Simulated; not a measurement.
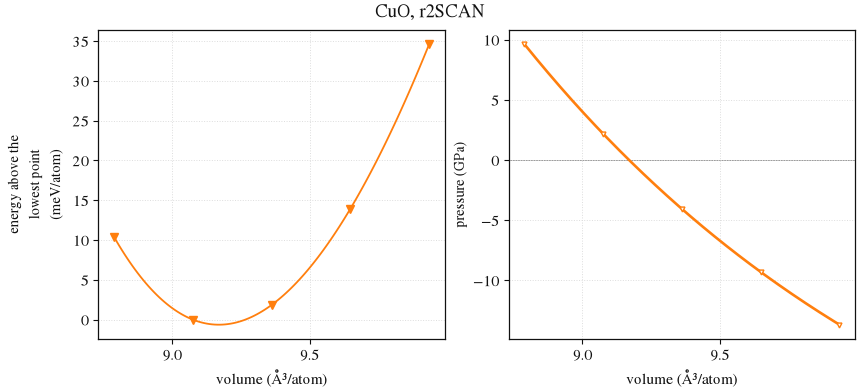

Caption: Energy above the lowest point and pressure against volume for CuO, space group Fm-3m (No. 225) (one of a set of cubic test structures, which need not be the stable phase).

A third-order Birch–Murnaghan fit gives V0 = 9.17 Å³/atom, B0 = 206 GPa and B′ = 4.7. The energy above the lowest point is 10.4 meV/atom at volume 8.7887 Å³/atom and 34.6 meV/atom at 9.9351 Å³/atom; the lowest computed point is at volume 9.0753 Å³/atom (0.0 meV/atom), and no other minimum shows. The pressure falls from 9.6 GPa at volume 8.7887 Å³/atom to −13.7 GPa at 9.9351 Å³/atom, and changes sign near 9.18 Å³/atom.

Calculation (development build): equation of state of a cubic crystal from periodic Kohn-Sham density functional theory without spin, third-order Birch-Murnaghan fit to the free energies; pressure of the converged LAPW basis. Level: r2SCAN.

- structure type: rock salt
- atoms in cell: 2
- space group number: 225
- lattice centring: face-centred primitive
- k mesh: 14×14×14
- occupation method: Fermi–Dirac
- occupation width: 0.1 eV
- datasets: all-electron LAPW
- density tolerance: 1e−09 eV
- bands: 18
- dirac inner shells: no
- nucleus: point
- search for lower states: default

Limits of the calculation: cubic model structure, not the ambient form; no spin polarisation, a magnetic state may lie lower.
